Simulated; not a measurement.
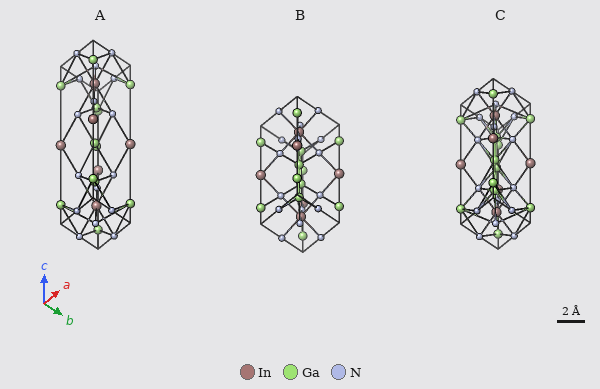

3 geometries from one relaxation of a crystal of InGa₂N₃ (a generated structure, set up in R-3m) (coarse preliminary run), in shuffled order. Style: ball-and-stick. Shown: the conventional cell (3 times the calculation's cell), from a free direction. Lengths and directions refer to the drawn axes.

Method: DFT PBE, scalar-relativistic, plane waves, PAW. Settings: plane-wave cutoff 420 eV; k-point mesh 6 × 6 × 6; occupations gaussian; smearing width 0.1 eV; no spin polarisation; cell and atoms relaxed; force threshold 0.04 eV/Å; at most 70 steps.

Put them in the order of the run, from the start to the converged end.

A, C, B. They are steps 0, 5, 14, at +967 meV per atom, +508 meV per atom relative to the last. The largest moves relative to the cell, 0.36 Å, are those of Ga atoms. N and In stay in place. Cell: a = b 5.224 → 5.890 Å (+12.7 %), c 13.072 → 8.137 Å (−37.7 %). Volume −20.9 %. Near-neighbour distances that change, for instance: Ga–N 3.145 → 2.177 Å, Ga–Ga 3.195 → 2.706 Å, In–N 2.650 → 2.175 Å, Ga–N 3.062 → 3.241 Å. New near contacts form, among them: Ga–N (3.15 → 2.18 Å). Among the angles between lasting bonds that change: N–In–N 59.1° → 85.2°, N–In–N 120.9° → 94.8°. The space group stays R-3m (No. 166). Over 12 accepted moves (14 points after the start) the energy falls by 967 meV per atom. Largest force component: 0.41 eV/Å at the start, 0.012 eV/Å at the end. Pressure: −12.76 GPa at the start and 0.06 GPa at the end. At 2 points the geometry stayed and the basis and grid were re-selected for the new cell (energy shift of 11.4 meV per atom at most each time).

Cost: a run of the PBE cell relaxation behind this (6 atoms in its input) took 2.6 min of wall time on one thread of AMD EPYC 7R43 (Zen 3), with a peak memory of 0.48 GiB. The command was `dft run input.yaml --threads 1 --pin off --max-ram 2560MiB --backend cpu --events-out ev --progress --plain --runs-dir out`. The host was shared, so the time is rough. The program was a development build.
